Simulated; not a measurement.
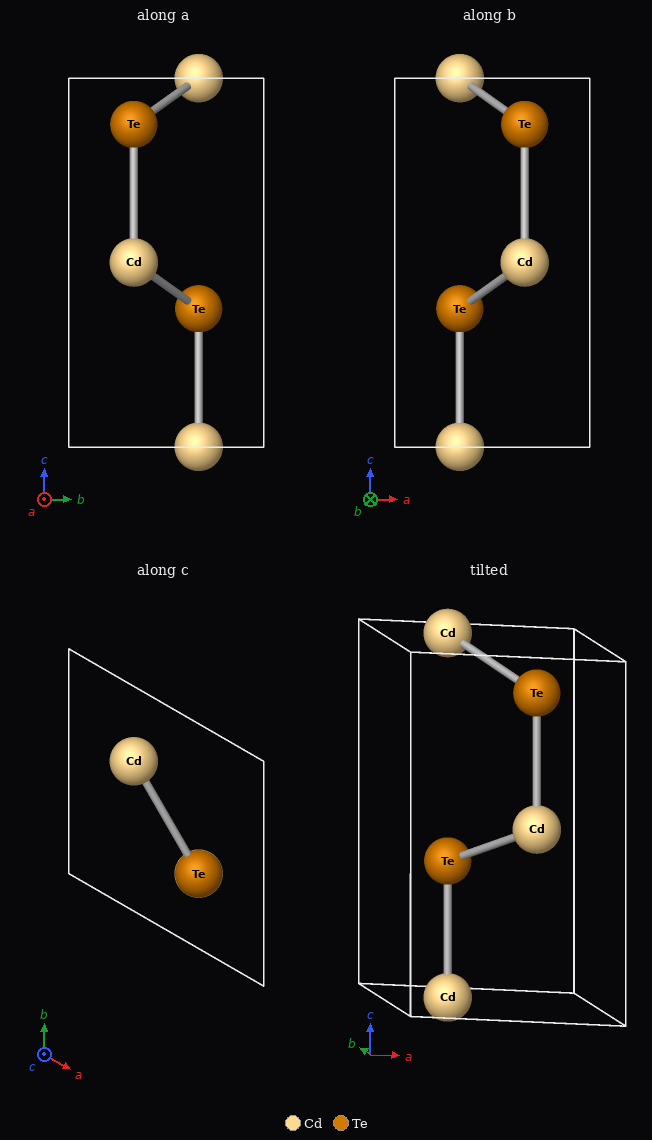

Ball-and-stick model, viewed along the a axis, along the b axis, along the c axis and slightly off an axis. The edges of the conventional unit cell are marked.

Lattice parameters: a = 4.676 Å, b = 4.676 Å, c = 7.669 Å, α = 90.00°, β = 90.00°, γ = 120.00°.

### Set out the cell and atoms as a table of Wyckoff sites.

Space group P6_3mc (No. 186).
| atom | site | x | y | z |
| --- | --- | --- | --- | --- |
| Cd | 2b | 0.3333 | 0.6667 | 0.0007 |
| Te | 2b | 0.3333 | 0.6667 | 0.3753 |

It derives from a structure type filled with these elements by a generator (whether the compound takes this form wasn't checked). This is the structure after a relaxation with DFT, PBE, PAW with the program's default frozen-core files, scalar-relativistic.

The run behind this (4 atoms in its input) took 57 s (wall time) on one thread (processor not recorded). The program was a development build.
